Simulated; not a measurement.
**InGa₇As₈: density, localisation and related maps**

```
In Ga As
1.0
     4.02702    6.97500    0.00000
     4.02702   -6.97500    0.00000
     0.00000    0.00000   -6.63473
In Ga As
1 7 8
Direct
  0.00000 0.00000 0.99799
  0.99963 0.49981 0.00027
  0.50019 0.00037 0.00027
  0.50019 0.49981 0.00027
  0.16896 0.33792 0.50028
  0.16896 0.83104 0.50028
  0.66667 0.33333 0.50010
  0.66208 0.83104 0.50028
  0.00000 0.00000 0.60458
  0.99875 0.49938 0.62830
  0.50062 0.00125 0.62830
  0.50062 0.49938 0.62830
  0.17407 0.34813 0.13062
  0.17407 0.82593 0.13062
  0.66667 0.33333 0.12691
  0.65187 0.82593 0.13062
```

Space group P3m1; a generated structure, not necessarily the stable one.

Method: DFT PBEsol, scalar-relativistic, plane waves, PAW.

Core electrons are frozen (PAW), and the valence fields are smoothed inside the atomic spheres.

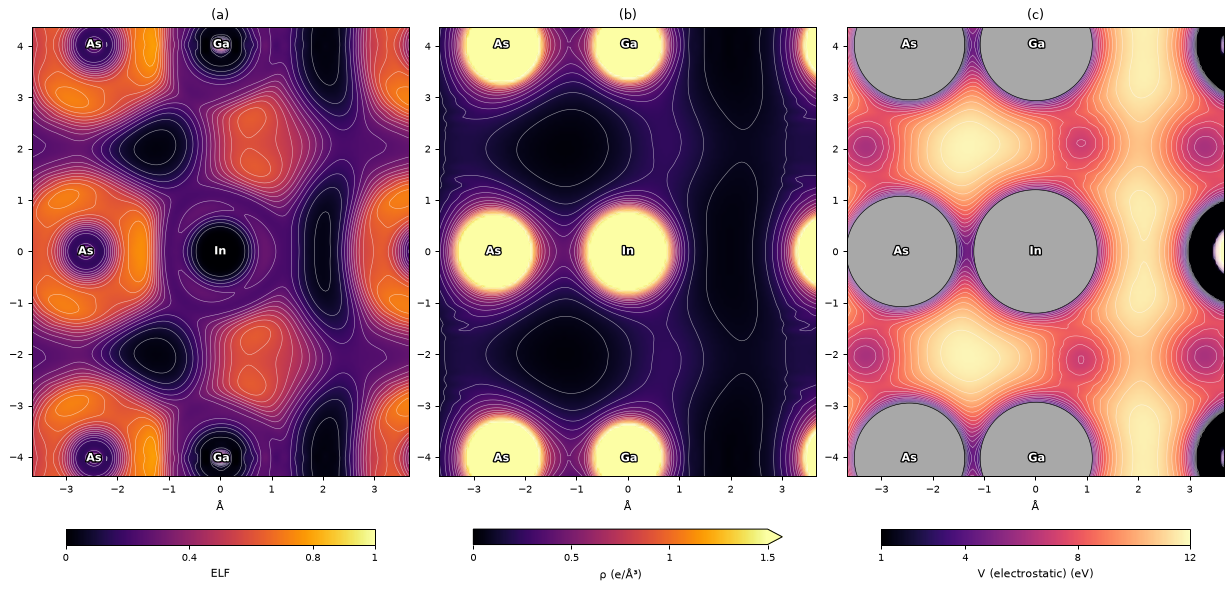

Figure 1. (a) electron localisation function; (b) valence electron density; (c) electrostatic potential (local pseudopotential plus Hartree) felt by an electron on the (11̄0) plane of the conventional cell. Grey discs cover the atomic cores in the potential map.

### What does the map show?

Atoms in the plane: In, Ga and As. In–As (2.61 Å): ρ at the midpoint is about 0.43 e/Å³; the ELF peaks at about 0.75 between the atoms. Ga–As (2.47 Å): ρ at the midpoint is about 0.47 e/Å³; the ELF peaks at about 0.80 between the atoms (a shared electron pair). Between the atoms the lowest density in this plane is 0.02 e/Å³. Outside the cores the potential energy rises away from the atoms and is highest about 2.3 Å from the nearest atoms; its zero is arbitrary.

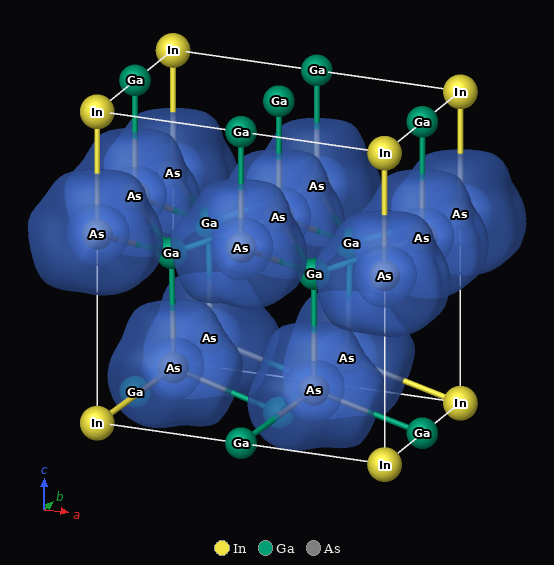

Figure 2. Isosurface of the electron localisation function at 0.55 (blue), seen slightly off an axis. Core shells and regions of very low density are left out. Sticks mark near contacts.

### Identify the bonds, lone pairs and shells in this picture.

The surface consists of eight regions on As in which the atom's valence shell and bonds are merged, counted in one cell of 16 atoms. Any copies at cell faces, edges or corners count once.


Ga–As (2.44 Å): the ELF peaks at about 0.75 between the atoms (a shared electron pair). In–As (2.58 Å): the ELF peaks at about 0.75 between the atoms.

Time and hardware: the PBEsol cell relaxation behind this (16 atoms in its input) took 3.2 min of wall time on 4 threads of Intel Xeon Platinum 8259CL (Skylake/Cascade Lake), with a peak memory of 2.2 GiB. The command was `dft run input.yaml --threads 4 --pin off --max-ram 10240MiB --backend cpu --events-out ev --progress --plain --runs-dir out`. The host was shared with other jobs. The program was a development build.
